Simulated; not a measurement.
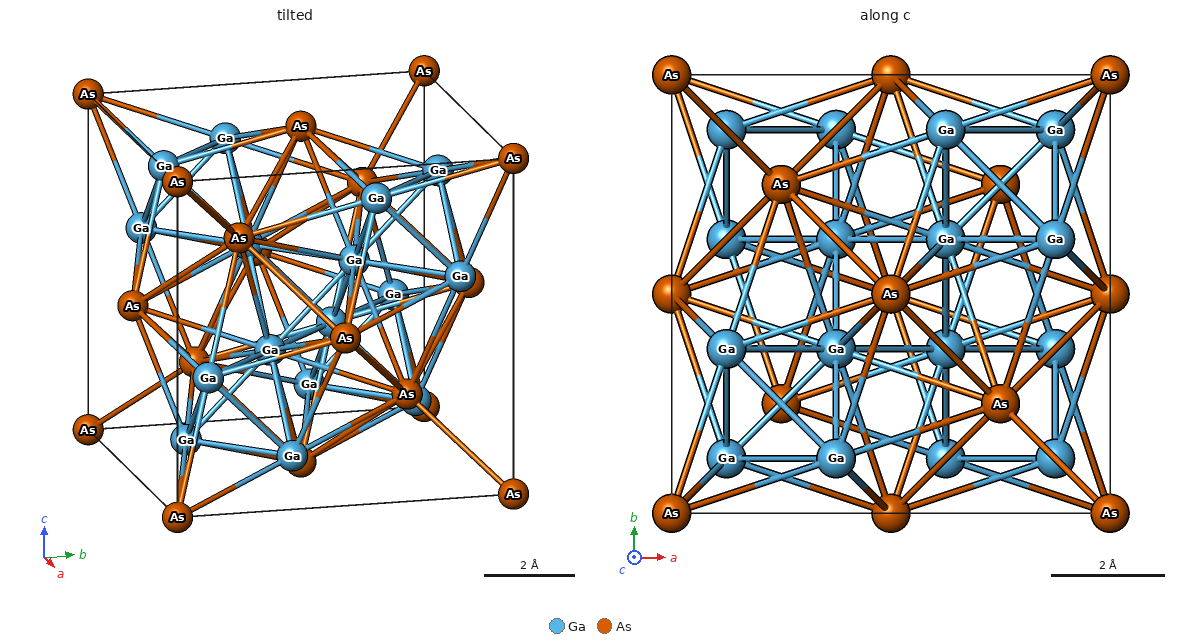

A ball-and-stick rendering, viewed slightly off an axis and along the c axis. The frame is the conventional unit cell; atoms at its boundary are shown with their periodic copies. Cell: a = 7.80 Å, b = 7.80 Å, c = 7.80 Å, α = 90.00°, β = 90.00°, γ = 90.00°.

Provenance: a structure type filled with these elements by a generator (whether the compound takes this form wasn't checked). Earlier steps of the study may have refined or changed the cell and positions. The program was used for an electronic-structure calculation on it.

> Explain the picture.

The formula is Ga$_{2}$As. It takes space group Fd-3m (No. 227) on a face-centred cubic lattice. Prototype: cubic Laves phase (C15, MgCu₂ type). Atoms per cell: 24 (16 Ga, 8 As). Each Ga has six Ga and six As (about 2.8 Å to Ga, 3.2 Å to As). Each As atom has twelve Ga and four As (about 3.2 Å to Ga, 3.4 Å to As) around it. The bonds build a three-dimensional framework.

Computational set-up: unnamed code, DFT PBE, scalar-relativistic, plane waves, PAW, a basis cut at 420 eV, k-points about 0.17 Å⁻¹ apart, Gaussian smearing of 0.1 eV, no spin polarisation.

> Classify it as metallic or gapped, with the value.

No gap: in this calculation bands cross the Fermi level.

> What charge does Bader's analysis assign to each element?

Ga +0.14 e; As -0.28 e.

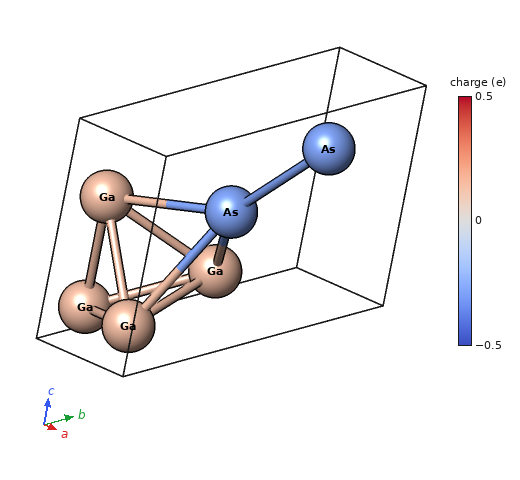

The atoms coloured by those charges. The run's cell of 6 atoms is drawn, so axes and origin can differ from the first picture.

> Does the calculation find this structure at rest?

Yes. All forces vanish to within 0.01 eV/Å. The pressure is 0.0 GPa, close to zero.

The PBE single point behind this (6 atoms in its input) took 33 s of wall time on one thread of AMD EPYC 9R45 (Zen 5), with a peak memory of 0.62 GiB. Launch command: `dft run input.yaml --threads 1 --pin off --max-ram 2560MiB --backend cpu --events-out ev --progress --plain --runs-dir out`. The host was shared, so the time is rough. The program was a development build.
